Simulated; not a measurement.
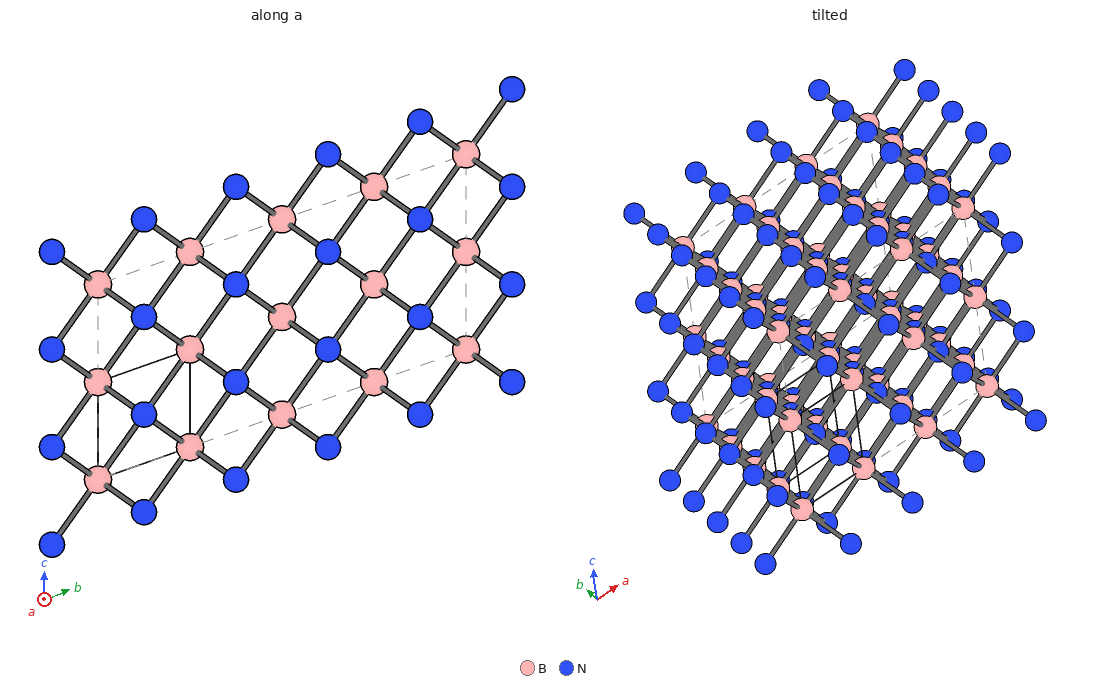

The image is a ball-and-stick drawing of a crystal, viewed along the a axis and slightly off an axis. A 3×4×2 array of cells is drawn; the simulation cell has the solid edges. A few atoms beyond the faces are included.

Input
```yaml
crystal:
  lattice:
    - [0.0, 1.6419492918, 1.6419492918]
    - [1.6419492918, 0.0, 1.6419492918]
    - [1.6419492918, 1.6419492918, 0.0]
  atoms:
    - { symbol: B, position: [0.0, 0.0, 0.0] }
    - { symbol: "N", position: [0.5, 0.5, 0.5] }
kpoints:
  mp_grid: { grid: [12, 12, 12] }
  band_path:
    path:
      - [0.0, 0.0, 0.0]
      - [0.5, 0.0, 0.5]
      - [0.625, 0.25, 0.625]
      - [0.375, 0.375, 0.75]
      - [0.5, 0.5, 0.5]
      - [0.5, 0.25, 0.75]
      - [0.0, 0.1666666667, -0.1666666667]
    npoints: 1
hamiltonian:
  xc: r2scan
scf:
  occupations: { method: fixed }
  n_extra_bands: 4
output:
  forces: true
  stress: true
  eigenvalues: true
```

Method used: DFT, r2SCAN, plane waves, PAW. It ran with E_cut = 500 eV, a 12×12×12 mesh of k-points, no spin polarisation.

**Does it come out as a metal, or with a gap?**

A semiconductor at this level, with a gap of 2.92 eV, indirect; the smallest direct gap is 7.26 eV.

**What is the pressure at this volume?**

The computed pressure is 103.7 GPa (compressed: it would expand).

Source of the structure: a structure type filled with these elements by a generator (whether the compound takes this form wasn't checked). The cell was then strained or its atoms displaced on purpose. It was run through an electronic-structure code as a DFT input.

At this level of theory the cell isn't at rest (compressed, at 104 GPa), so its distances can differ from those at equilibrium, the more so the softer the solid.

Cost: the r2SCAN single point behind this (2 atoms in its input) needed 0.91 s of wall time on 4 threads (processor not recorded). The program was a development build.
